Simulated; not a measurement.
The input:

```
crystal:
  lattice:
    - [0.0, 2.1673007514, 2.1673007514]
    - [2.1673007514, 0.0, 2.1673007514]
    - [2.1673007514, 2.1673007514, 0.0]
  atoms:
    - { symbol: Cr, position: [0.0, 0.0, 0.0], spin: 1.63 }
    - { symbol: "N", position: [0.25, 0.25, 0.25] }
basis:
  ecutwfc: 420
  ecutrho_ratio: 4
kpoints:
  mp_grid: { grid: [12, 12, 12] }
  band_path:
    path:
      - [[0.0, 0.0, 0.0], [-0.5, -0.5, 0.0], [-0.375, -0.375, 0.25]]
      - [[-0.375, 0.0, 0.375], [0.0, 0.0, 0.0], [0.0, 0.0, 0.5], [-0.5, -0.25, 0.25], [-0.5, -0.5, 0.0]]
    npoints: 14
hamiltonian:
  xc: pbesol
scf:
  occupations: { method: gaussian, width: 0.05 }
  lower_state_search: "off"
  n_extra_bands: 12
output:
  forces: true
  stress: true
  eigenvalues: true
  populations: true
  dos: { projected: true, de: 0.02, nscf_kmesh: { grid: [18, 18, 18] } }
  bader: false
  write_density: true
  write_potential: true
  elf: true
  volumetric_format: npy
magnetization:
  spin_polarized: true
checkpoint:
  read: start.run
  write: ck
  compress: false
  write_wavefunctions: false
  write_every: 100000
```

Run as:
```bash
dft run input.yaml --threads 4 --pin off --max-ram 4096MiB --backend cpu --events-out ev --progress --plain --runs-dir out
```

What does the calculation give for the electronic structure? The path is Γ–X–U|K–Γ–L–W–X.

A metal: 1 spin-up and 1 spin-down bands cross the Fermi level along this path. Bands cross the Fermi level on every line of the path. At W the nearest levels lie 0.30 eV below and 0.30 eV above the Fermi level. The density of states at the Fermi level isn't well fixed here: it changes fast, and within 0.3 eV it runs from 0.53 to 2.2 per eV and cell.

The structure was built from a prototype or by substitution, so it need not be a known phase.

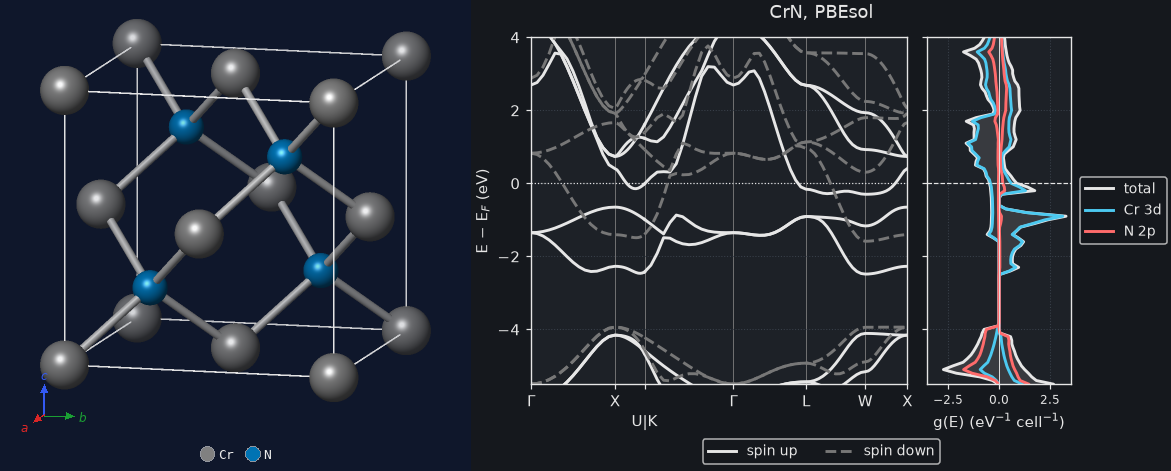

Band structure and density of states, beside the structure. Energies are counted from the Fermi level. The partial curves are projected on Löwdin-orthogonalised atomic shells. Spin-down states are drawn negative.

Timing: the run behind this (2 atoms in its input, 2 SCF iterations) needed 9.9 s of wall time on 4 threads (processor not recorded). The program was a development build.
